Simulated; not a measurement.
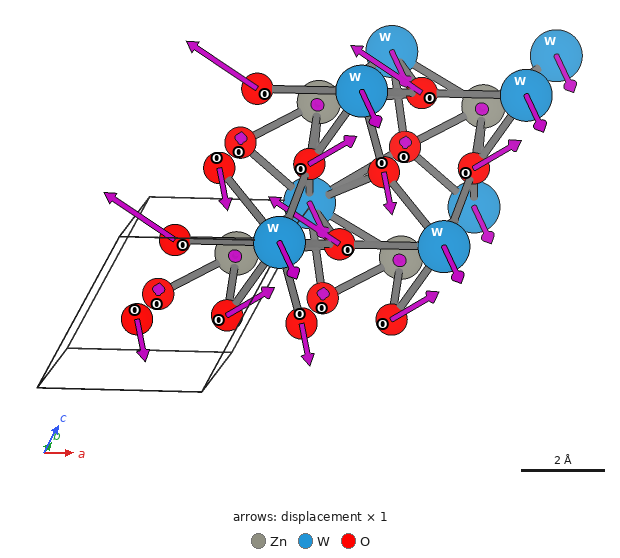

This is a relaxation of solid ZnWO4 (built on the NdInCu4-216 type type). The starting structure is drawn; purple arrows show the displacements (the part carried along by the change of the cell is left out), at their true length.

Style: ball-and-stick. Shown: the cell of the calculation, reduced to other axes, repeated 2 × 1 × 2 with one cell outlined, from a free direction. Lengths and directions refer to the drawn axes.

Case: shaken.

Computed with an electronic-structure code, DFT, PBEsol, plane waves, PAW. (plane-wave cutoff 420 eV; k-point mesh 6 × 6 × 6; occupations fermi dirac; smearing width 0.05 eV; no spin polarisation; cell and atoms relaxed; force threshold 0.01 eV/Å; at most 120 steps)

### Which element moves most?

Oxygen: up to 2.09 Å, against 1.40 Å for tungsten.

### Describe the change and its energy.

The atom that moves furthest relative to the cell is an O atom (2.09 Å roughly along [−3 1 1]). Largest moves by element: O 2.09 Å, W 1.40 Å, Zn 0.49 Å. Cell: a 4.247 → 6.336 Å (+49.2 %), b 4.272 → 4.726 Å (+10.6 %), c 4.290 → 5.629 Å (+31.2 %), α 60.4° → 32.9°, β 60.3° → 55.8°, γ 61.0° → 48.0°. Volume +22.0 %. Near-neighbour distances that change, for instance: O–W 2.582 → 6.118 Å, O–W 2.739 → 6.040 Å, O–W 4.140 → 2.231 Å, O–Zn 2.443 → 4.252 Å. New bonds form: O–W (4.14 → 2.23 Å), O–Zn (2.67 → 2.05 Å), O–Zn (3.56 → 2.20 Å), O–Zn (3.67 → 2.02 Å). Bonds break: O–W (2.45 → 3.77 Å), O–W (2.51 → 4.26 Å), O–W (2.54 → 3.78 Å), O–W (2.58 → 6.12 Å). Among the angles between lasting bonds that change: O–W–O 95.7° → 169.6°, O–W–O 147.2° → 97.6°, Zn–O–W 178.6° → 142.7°. The space group (tolerance 0.01 Å) goes from P1 (No. 1) to Cmm2 (No. 35). Over 50 accepted moves (59 points after the start) the energy falls by 2908 meV per atom. Largest force component: 1.5 eV/Å at the start, 0.0045 eV/Å at the end. Pressure: 5.06 GPa at the start and 0.01 GPa at the end. The line search rejected the trial steps at points 35, 38, 41, 47 of the run, counted from 0. The SCF was repeated 5 times at an unchanged geometry on a basis and grid sized afresh for the cell, which shifted the energy by 147 meV per atom at most. Cost: 11 min on 2 threads of Arm Neoverse V2 (shared host), peak memory 0.51 GiB.
